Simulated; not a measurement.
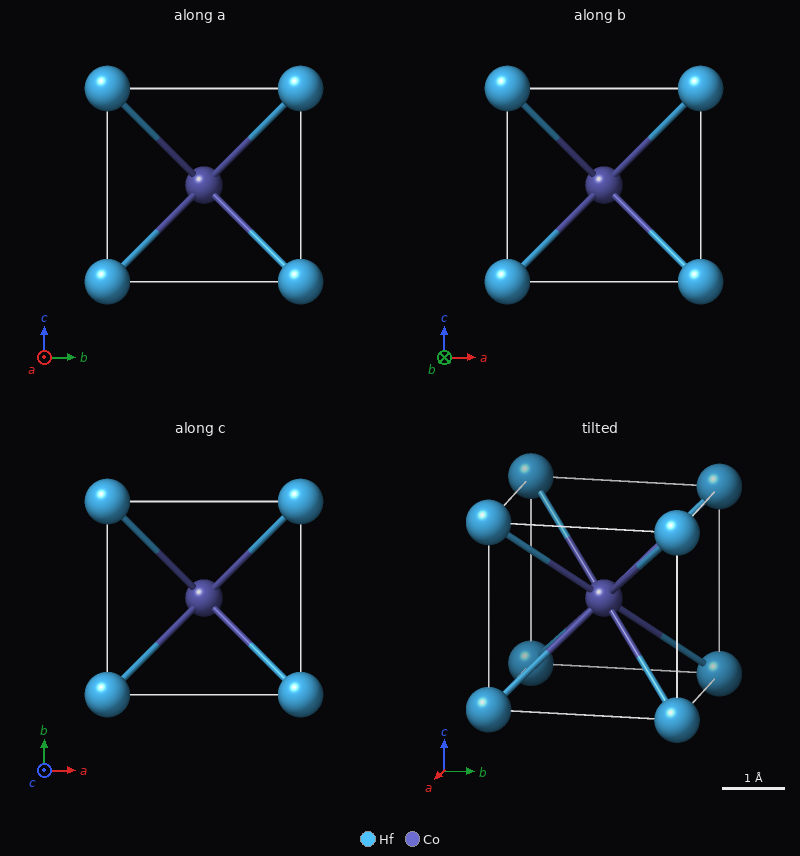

Ball-and-stick model, viewed along the a axis, along the b axis, along the c axis and slightly off an axis. The conventional unit cell is outlined; an atom on or near a face, edge or corner is repeated at each equivalent position.

Lattice parameters: a = 3.1640 Å, b = 3.1640 Å, c = 3.1640 Å, α = 90.000°, β = 90.000°, γ = 90.000°.

### Express the structure as a CIF with its space group and independent sites.

```cif
data_structure
_symmetry_space_group_name_H-M 'P m -3 m'
_symmetry_Int_Tables_number 221
_cell_length_a 3.1640
_cell_length_b 3.1640
_cell_length_c 3.1640
_cell_angle_alpha 90.000
_cell_angle_beta 90.000
_cell_angle_gamma 90.000
_cell_volume 31.67
loop_
_atom_site_label
_atom_site_type_symbol
_atom_site_symmetry_multiplicity
_atom_site_Wyckoff_symbol
_atom_site_fract_x
_atom_site_fract_y
_atom_site_fract_z
_atom_site_occupancy
Hf1 Hf 1 a 0.0000 0.0000 0.0000 1
Co1 Co 1 b 0.5000 0.5000 0.5000 1
```

Its origin is a structure type known for this compound. Earlier steps of the study may have refined or changed the cell and positions. A calculation with the program used it as input.

Run time: the PBE single point behind this (2 atoms in its input) took 2.3 s on 8 threads of Arm Neoverse V1, with a peak memory of 0.42 GiB. The command was `dft run input.yaml --threads 8 --pin off --max-ram 15360MiB --backend cpu --events-out ev --progress --plain --runs-dir out`. The host was shared, and the program was a development build.
